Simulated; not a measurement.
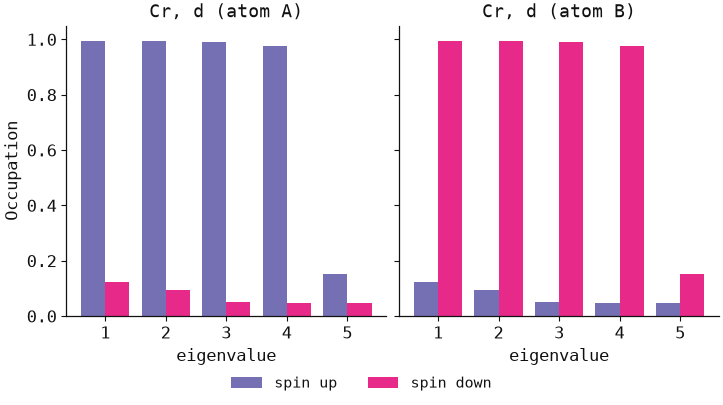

Eigenvalues of the local occupation matrix of the d shell, one panel for each unlike atom (Löwdin-orthogonalised atomic projectors).

Structure: KCrF3, space group Pm-3m, 10 atoms in the cell.

DFT with LDA, PAW plane waves, Ueff = 2.58 eV on Cr d, spin-polarised, 5×5×5 k mesh, 420 eV cutoff, Gaussian smearing of 0.069 eV.

Q: What configuration do these occupations show?

A: Counting eigenvalues over 0.6 as filled, Cr (atom A) has 4 filled d states (d⁴), 4 up and 0 down, high spin; the eigenvalues sum to 4.5; Cr (atom B) has 4 filled d states (d⁴), 0 up and 4 down, high spin; the eigenvalues sum to 4.5. The small eigenvalues come from mixing with neighbours' orbitals.

This magnetic state lies 22 meV an atom above the lowest one found. The structure was built from a prototype or by substitution, so it need not be a known phase. The atoms aren't at rest in this cell (largest force 1.4 eV/Å), so the relaxed material can differ. The cell is at −6 GPa in this functional.

Cost: the run behind this (10 atoms in its input) took 86 s on 2 threads (processor not recorded). The program was a development build.
